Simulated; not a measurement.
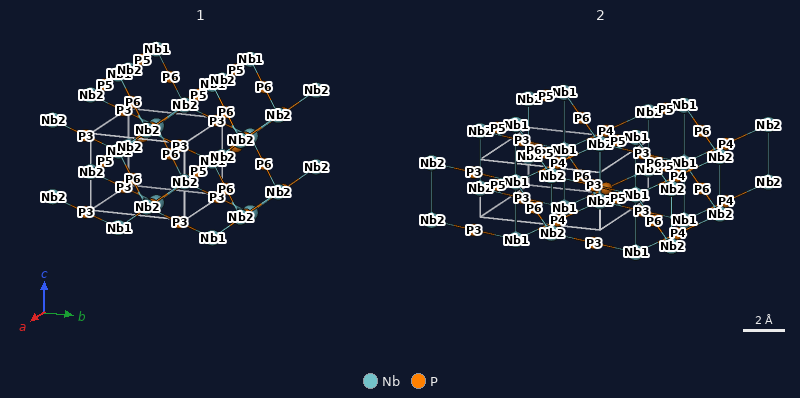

Two geometries of solid NbP2 (built on the random type) (coarse preliminary run), drawn at one scale. One is the start of a relaxation, the other its converged end. A ball-and-stick model of the cell of the calculation, repeated 2 × 2 × 2 with one cell outlined, seen slightly off an axis.

These are results of DFT PBE, scalar-relativistic, plane waves, PAW, not measurements. (plane-wave cutoff 420 eV; k-point mesh 4 × 4 × 4; occupations gaussian; smearing width 0.1 eV; no spin polarisation; cell and atoms relaxed; force threshold 0.04 eV/Å; at most 70 steps)

### Which one is relaxed?

Structure 2 is the relaxed one. Case: random cell with space group P4_2/nnm (No. 134). The atoms keep their places relative to the cell (all moves are under 0.005 Å). The volume changes by +22.4 %, with a = b 5.048 → 6.450 Å (+27.8 %), c 3.970 → 2.976 Å (−25.0 %). Among the contacts that change: P3–P3 3.970 → 2.976 Å, Nb1–Nb1 3.970 → 2.976 Å, Nb1–P3 2.042 → 2.399 Å. Among the angles between lasting bonds that change: P3–Nb1–P4 121.8° → 143.9°, P3–Nb1–P5 103.7° → 95.5°. The space group stays P4_2/nnm (No. 134). After 11 accepted moves (13 points after the start) the energy has fallen by 11.066 eV per cell of the calculation. All forces vanish by symmetry, so only the cell relaxes. The pressure goes from 72.17 to −0.28 GPa. At 2 points the geometry stayed and the basis and grid were re-selected for the new cell (energy shift of 0.302 eV per cell of the calculation at most each time). The run took 83 s on 1 thread of Intel(R) Xeon(R) Platinum 8259CL CPU @ 2.50GHz (Skylake/Cascade Lake) (shared host), peak memory 0.46 GiB.

Limits of the set-up: the k-point mesh may be coarse for a cell with partly filled bands.
